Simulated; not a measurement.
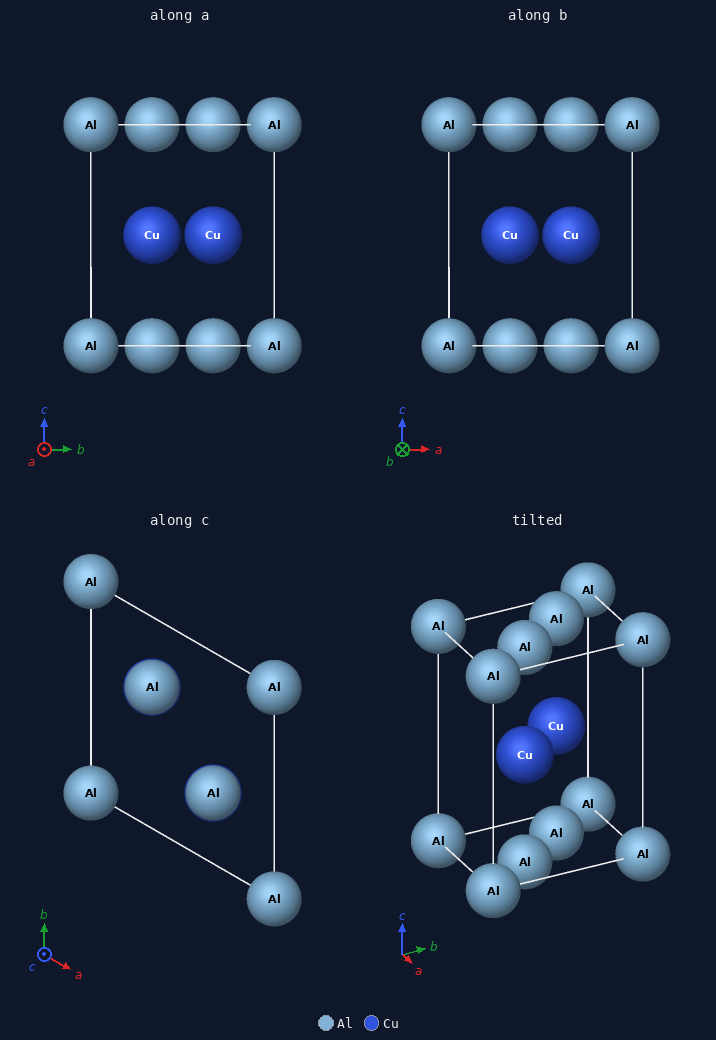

Shown here is a spheres-only view of the crystal, taken along the a axis, along the b axis, along the c axis and slightly off an axis. One conventional unit cell is framed, with atoms on its boundary repeated.

Lattice parameters: a = 4.6562 Å, b = 4.6562 Å, c = 4.8641 Å, α = 90.000°, β = 90.000°, γ = 120.000°.

> From the views, write a CIF with its space group and independent sites.

```cif
data_structure
_symmetry_space_group_name_H-M 'P 6/m m m'
_symmetry_Int_Tables_number 191
_cell_length_a 4.6562
_cell_length_b 4.6562
_cell_length_c 4.8641
_cell_angle_alpha 90.000
_cell_angle_beta 90.000
_cell_angle_gamma 120.000
_cell_volume 91.33
loop_
_atom_site_label
_atom_site_type_symbol
_atom_site_symmetry_multiplicity
_atom_site_Wyckoff_symbol
_atom_site_fract_x
_atom_site_fract_y
_atom_site_fract_z
_atom_site_occupancy
Al1 Al 2 c 0.3333 0.6667 0.0000 1
Al2 Al 1 a 0.0000 0.0000 0.0000 1
Cu1 Cu 2 d 0.3333 0.6667 0.5000 1
```

Its origin is a random cell made by a generator, so it need not be a real form of the compound. The structure drawn was relaxed with the program, DFT PBE, scalar-relativistic, plane waves, PAW.

Cost: the PBE cell relaxation behind this (5 atoms in its input) took 40 s on one thread of Intel Xeon Platinum 8488C (Sapphire Rapids), with a peak memory of 0.55 GiB. The command was `dft run input.yaml --threads 1 --pin off --max-ram 2560MiB --backend cpu --events-out ev --progress --plain --runs-dir out`. The host was shared with other jobs. The program was a development build.
